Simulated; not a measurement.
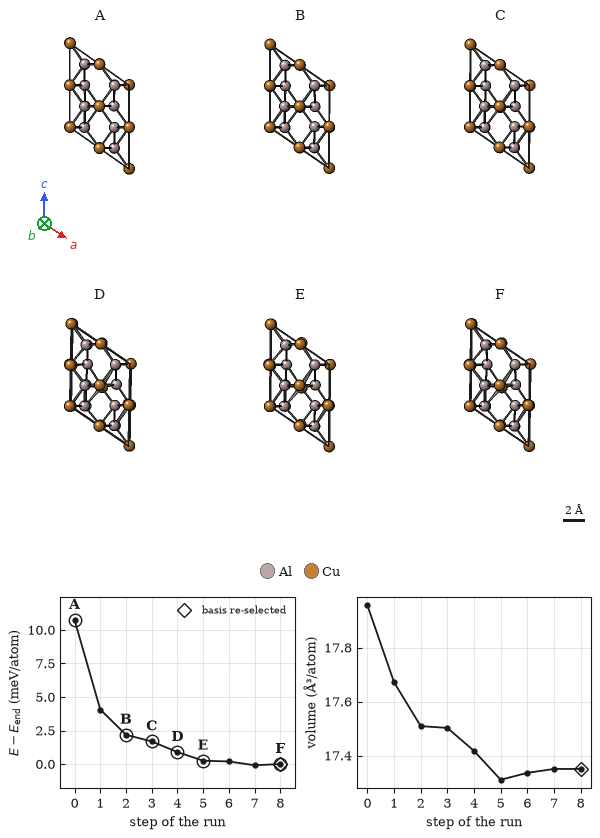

Frames of a relaxation of crystalline Al₁₃Cu₈ (a generated structure, set up in P1) (coarse preliminary run), marked on the history of the run. Style: ball-and-stick. Shown: the cell of the calculation (origin shifted), along the b axis.

Case: 3 of 16 Al atoms taken out at random.

Level of theory: DFT r2SCAN, scalar-relativistic, plane waves, PAW. (plane-wave cutoff 500 eV; k-point mesh 2 × 2 × 2; occupations gaussian; smearing width 0.1 eV; mesh shifted by (0.5, 0.5, 0.5); no spin polarisation; cell and atoms relaxed; force threshold 0.04 eV/Å; at most 50 steps)

Q: What happens along the run?

A: The atom that moves furthest relative to the cell is a Cu atom (0.28 Å roughly along [2 0 −1]). By element the largest moves are Cu 0.28 Å, Al 0.10 Å. Cell: a 8.109 → 7.891 Å (−2.7 %), b 8.109 → 7.935 Å (−2.2 %), c 8.109 → 7.942 Å (−2.1 %), α 90.0° → 90.4°, β 120.0° → 118.6°, γ 120.0° → 118.7°. Volume −3.4 %. Near-neighbour distances that change, for instance: Al–Al 2.900 → 2.753 Å, Al–Al 2.873 → 2.746 Å, Al–Cu 2.528 → 2.404 Å, Al–Al 2.884 → 2.782 Å. Among the angles between lasting bonds that change: Al–Cu–Al 179.8° → 166.0°, Al–Cu–Al 179.9° → 166.8°, Al–Cu–Al 178.5° → 165.5°. The space group, which depends on the tolerance, stays P1 (No. 1). After 7 accepted moves (8 points after the start) the energy has fallen by 10.7 meV per atom. Largest force component: 0.44 eV/Å at the start, 0.022 eV/Å at the end. The pressure goes from −1.61 to −0.02 GPa. The SCF was repeated once at an unchanged geometry on a basis and grid sized afresh for the cell, which shifted the energy by 0.1 meV per atom at most. The run took 3.3 min on 4 threads of AMD EPYC 7R43 64-Core Processor (Zen 3), with other jobs on the host, peak memory 2 GiB. Energy changes below include the shifts from bases selected anew. From step 0 to 2: an Al atom moves most (0.07 Å), volume −2.5 %, energy −8.6 meV per atom. From step 2 to 3: Cu atoms move most (0.04 Å), energy −0.5 meV per atom. From step 3 to 4: Cu atoms move most (0.19 Å), volume −0.5 %, energy −0.8 meV per atom. From step 4 to 5: a Cu atom moves most (0.09 Å), volume −0.6 %, energy −0.6 meV per atom. From step 5 to 8: a Cu atom moves most (0.06 Å), volume +0.2 %, energy −0.3 meV per atom.

```tsv
step	E − E(0), meV/atom	largest force component, eV/Å	pressure, GPa	volume, Å³/atom	note
0	0.00	0.4365	-1.61	17.956	
1	-6.68	0.2140	-0.48	17.671	
2	-8.56	0.0667	0.13	17.509	
3	-9.05	0.0545	0.06	17.503	
4	-9.85	0.1506	-0.22	17.417	
5	-10.49	0.0575	0.11	17.311	
6	-10.55	0.0606	0.04	17.336	
7	-10.83	0.0221	-0.02	17.351	
8	-10.74	0.0221	-0.02	17.351	same geometry, new basis
```

Limits of the set-up: the k-point mesh may be coarse for a cell with partly filled bands.
